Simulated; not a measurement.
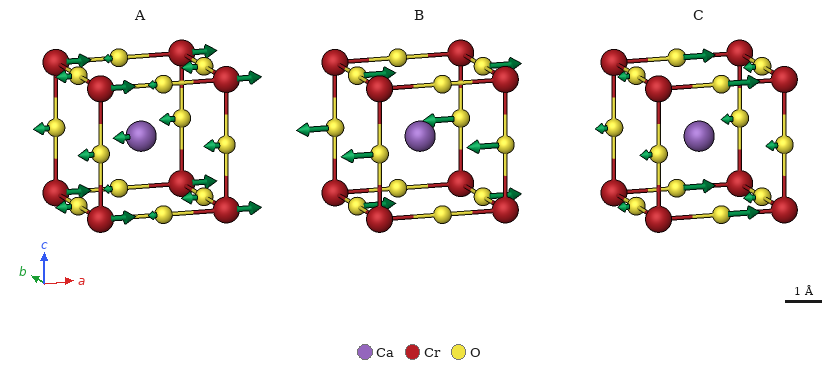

Modes of solid CaCrO3 (a generated structure), space group Pm-3m (No. 221), at the zone centre (one member of each degenerate set). The green arrows give the relative displacements of the atoms. A ball-and-stick model of the cell of the calculation, seen slightly off an axis. Only the shorter bonds are drawn.

Computed with an electronic-structure code, DFT PBE, scalar-relativistic, plane waves, PAW.

The frequencies depend somewhat on the k-mesh and the smearing.

> Give the symmetry species and the selection rules of each.

A is T₁u, infrared-active by symmetry (206 cm⁻¹). B is T₂u, silent by symmetry (neither infrared- nor Raman-active) (202 cm⁻¹). C is T₁u, infrared-active by symmetry (559 cm⁻¹). The crystal has a centre of inversion, so no mode is both. In a metal the free carriers screen the infrared response.

The PBE phonon run behind this took 6.3 min of wall time on one thread of AMD EPYC 7R43 (Zen 3), with a peak memory of 1.5 GiB. The host was shared, so the time is rough. The program was a development build.
